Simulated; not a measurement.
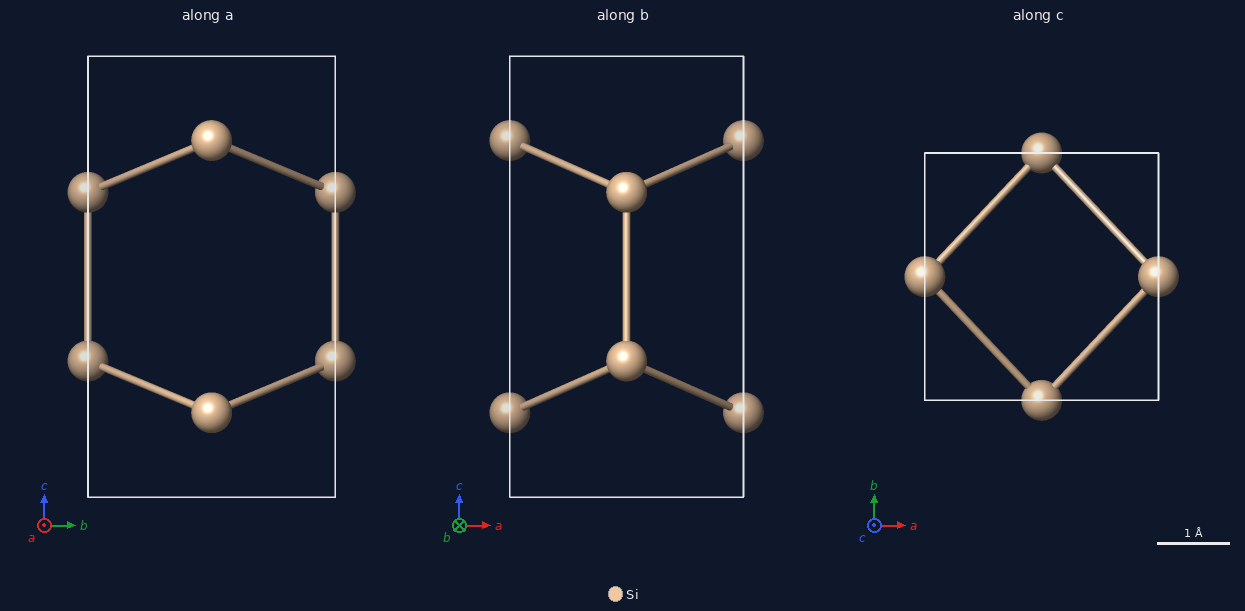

Ball-and-stick drawing of the structure, looking along the a axis, along the b axis and along the c axis. The conventional unit cell is outlined; an atom on or near a face, edge or corner is repeated at each equivalent position.

Lattice parameters: a = 3.278 Å, b = 3.472 Å, c = 6.187 Å, α = 90.00°, β = 90.00°, γ = 90.00°.

Q: Set out the cell and atoms as a table of Wyckoff sites, with free fractional coordinates to two decimals.

A: Space group Immm (No. 71).
| atom | site | x | y | z |
| --- | --- | --- | --- | --- |
| Si | 4j | 0.50 | 0.00 | 0.31 |

Its origin is a structure type filled with this element by a generator (whether the element takes this form wasn't checked). Earlier steps of the study may have refined or changed the cell and positions. It went into a calculation with the program.

The PBE single point behind this (4 atoms in its input) took 6.5 s (wall time) on one thread of Intel Xeon Platinum 8375C (Ice Lake), with a peak memory of 0.42 GiB. The host was shared with other jobs. The program was a development build.
